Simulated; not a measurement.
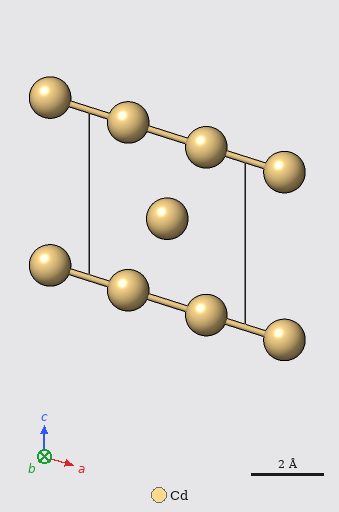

Starting structure of a crystal of Cd (built on the random type) (coarse preliminary run). The picture is a ball-and-stick view of the cell of the calculation, seen along the b axis.

Case: random cell with space group P2/m (No. 10).

All numbers below come from DFT PBE, scalar-relativistic, plane waves, PAW.

Input
```yaml
crystal:
  lattice:
    - [4.5804664776, 0.0, 0.0]
    - [0.0, 3.5560747389, 0.0]
    - [-1.4208228381, 0.0, 4.4677971041]
  atoms:
    - { symbol: Cd, position: [0.5, 0.5, 0.5] }
    - { symbol: Cd, position: [0.25, 0.0, 0.0] }
    - { symbol: Cd, position: [0.75, 0.0, 0.0] }
basis:
  ecutwfc: 420
kpoints:
  mp_grid: { grid: [4, 6, 4] }
hamiltonian:
  xc: pbe
scf:
  occupations: { method: gaussian, width: 0.1 }
  lower_state_search: "off"
output:
  forces: true
  stress: true
  eigenvalues: true
relax:
  adjacent_minimum: "off"
  f_tol: 0.04
  max_steps: 70
  cell: { stress_tol: 0.4 }
```

**Predict the outcome.**

After 18 accepted moves (24 points after the start) the energy has fallen by 830 meV per atom. Largest force component: 0.5 eV/Å at the start, 0.0042 eV/Å at the end. The pressure goes from 19.90 to −0.13 GPa. The line search rejected the trial steps at points 8, 12, 17, 18 of the run, counted from 0. The SCF was repeated twice at an unchanged geometry on a basis and grid sized afresh for the cell, which shifted the energy by 6.5 meV per atom at most. The largest moves relative to the cell, 0.81 Å, are those of Cd2 and Cd3. Cd3 goes along [1 0 2]. The volume changes by −0.6 %, with a 4.580 → 5.279 Å (+15.2 %), b 3.556 → 2.896 Å (−18.6 %), c 4.688 → 5.272 Å (+12.5 %), β 107.6° → 116.2°. Some distances before and after: Cd2–Cd3 4.552 → 3.132 Å, Cd2–Cd3 (another image) 2.290 → 3.127 Å, Cd2–Cd3 (another image) 2.290 → 3.059 Å, Cd1–Cd1 3.556 → 2.896 Å. New near contacts form: Cd2–Cd3 (4.55 → 3.13 Å). Among the angles between lasting bonds that change: Cd3–Cd2–Cd3 180.0° → 117.1°. The space group (tolerance 0.01 Å) goes from P2/m (No. 10) to Cmmm (No. 65). The run took about 100 core-seconds on a shared host.

The structure at the end:

```
CELL_PARAMETERS angstrom
5.26583 0.00000 -0.36579
0.00000 2.89608 0.00000
-1.99021 0.00000 4.88233
ATOMIC_POSITIONS crystal
Cd 0.50000 0.50000 0.50000
Cd 0.17118 0.00000 0.82959
Cd 0.82882 0.00000 0.17041
```

After the run, drawn alike:

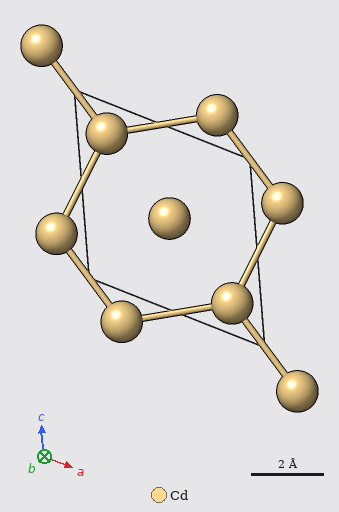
